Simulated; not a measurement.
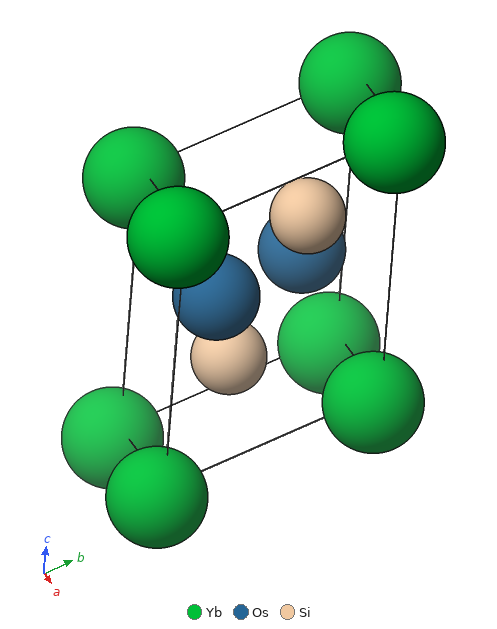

Shown here is a spheres-only view of the crystal, taken slightly off an axis. One simulation cell is outlined, and atoms on its boundary appear in each equivalent place.

```xyz
5
Lattice="0.0673 4.1427 0.0668 4.1637 0.0673 0.0437 2.0644 2.0269 -4.8118" Properties=species:S:1:pos:R:3 pbc="T T T"
Yb    6.0981    6.1733   -4.5709
Os    2.2607    3.8649   -2.6479
Os    4.0736    2.1252   -2.2494
Si    2.1391    2.0805   -1.0002
Si    4.2937    4.1392   -3.3815
```

Computed with an electronic-structure code, DFT, PAW plane waves, PBE. Settings: plane waves up to 420 eV, a 5×5×4 grid in reciprocal space, cold smearing of 0.084 eV, collinear spins. The pressure of the cell is 11 GPa.

State the Bader charges by element.

Answer. Yb +1.43 e; Si +0.26 to +1.03 e; Os -1.44 to -1.27 e.

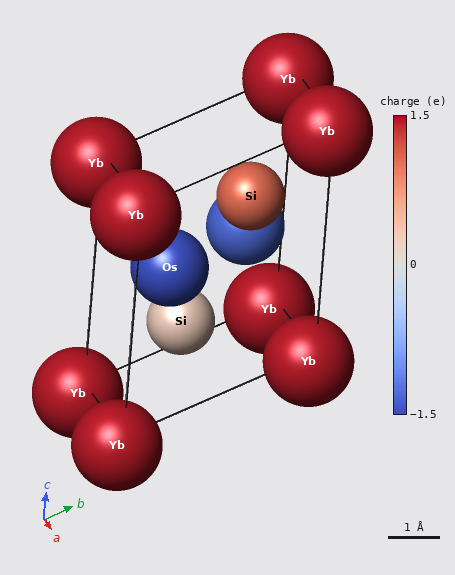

The atoms coloured by those charges.

Where the cell comes from: a known structure type with the cell strained and the atoms shaken on purpose. No relaxation was applied. It went into a calculation with the program.

At this level of theory the cell isn't at rest (compressed, at 11 GPa and force components up to 4.6 eV/Å), so its distances can differ from those at equilibrium, the more so the softer the solid.

Cost: the run behind this (5 atoms in its input) took 3.3 min of wall time on one thread (processor not recorded). The program was a development build.
